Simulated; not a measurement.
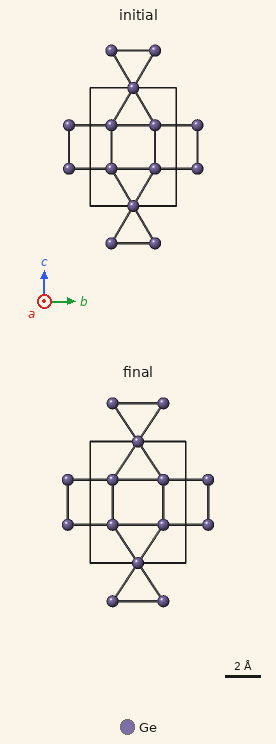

The structure of a crystal of Ge (a generated structure, set up in Pmmm) (coarse preliminary run) before (top) and after (bottom) a relaxation, at one scale.

The picture is a ball-and-stick view of the cell of the calculation, seen along the a axis.

The calculation used an electronic-structure code, DFT PBE, scalar-relativistic, plane waves, PAW.

Input
```yaml
crystal:
  lattice:
    - [2.58961728, 0.0, 0.0]
    - [0.0, 5.02289124, 0.0]
    - [0.0, 0.0, 6.89173558]
  atoms:
    - { symbol: Ge, position: [0.5, 0.75383501, 0.316112] }
    - { symbol: Ge, position: [0.5, 0.24616499, 0.316112] }
    - { symbol: Ge, position: [0.5, 0.75383501, 0.683888] }
    - { symbol: Ge, position: [0.5, 0.24616499, 0.683888] }
    - { symbol: Ge, position: [0.5, 0.5, 0.0] }
basis:
  ecutwfc: 420
kpoints:
  mp_grid: { grid: [6, 4, 4] }
hamiltonian:
  xc: pbe
scf:
  occupations: { method: gaussian, width: 0.1 }
  lower_state_search: "off"
output:
  forces: true
  stress: true
  eigenvalues: true
relax:
  adjacent_minimum: "off"
  f_tol: 0.04
  max_steps: 70
  cell: { stress_tol: 0.4 }
```

Launched with:
```bash
dft run input.yaml --threads 1 --pin off --max-ram 2560MiB --backend cpu --events-out ev --progress --plain --runs-dir out
```

Describe what moved and what it gained.

Answer. The largest moves relative to the cell, 0.064 Å, are those of Ge1, Ge2, Ge3 and Ge4. Ge3 goes roughly along +b. The drawn cell changes as follows: a 2.590 → 2.737 Å (+5.7 %), b 5.023 → 5.577 Å (+11.0 %), c 6.892 → 7.090 Å (+2.9 %); the volume changes by +20.7 %. Some distances before and after: Ge1–Ge2 2.550 → 2.958 Å, Ge1–Ge5 2.524 → 2.677 Å, Ge1–Ge1 2.590 → 2.737 Å, Ge1–Ge2 (another image) 2.473 → 2.619 Å. Among the angles between lasting bonds that change: Ge1–Ge5–Ge3 119.3° → 112.9°, Ge1–Ge5–Ge2 60.7° → 67.1°, Ge2–Ge1–Ge5 59.7° → 56.5°. The space group stays Pmmm (No. 47). The energy falls by 180 meV per atom in 9 accepted moves (13 points after the start). The largest force component goes from 0.3 to 0.0048 eV/Å. The pressure goes from 17.23 to 0.01 GPa. The line search rejected the trial steps at points 7, 9 of the run, counted from 0. At 2 points the geometry stayed and the basis and grid were re-selected for the new cell (energy shift of 3.2 meV per atom at most each time).

Limits of the set-up: the k-point mesh may be coarse for a cell with partly filled bands.

Run time: the PBE cell relaxation behind this (5 atoms in its input) took 2.1 min of wall time on one thread of Arm Neoverse V1, with a peak memory of 0.42 GiB. The host was shared, so the time is rough. The program was a development build.
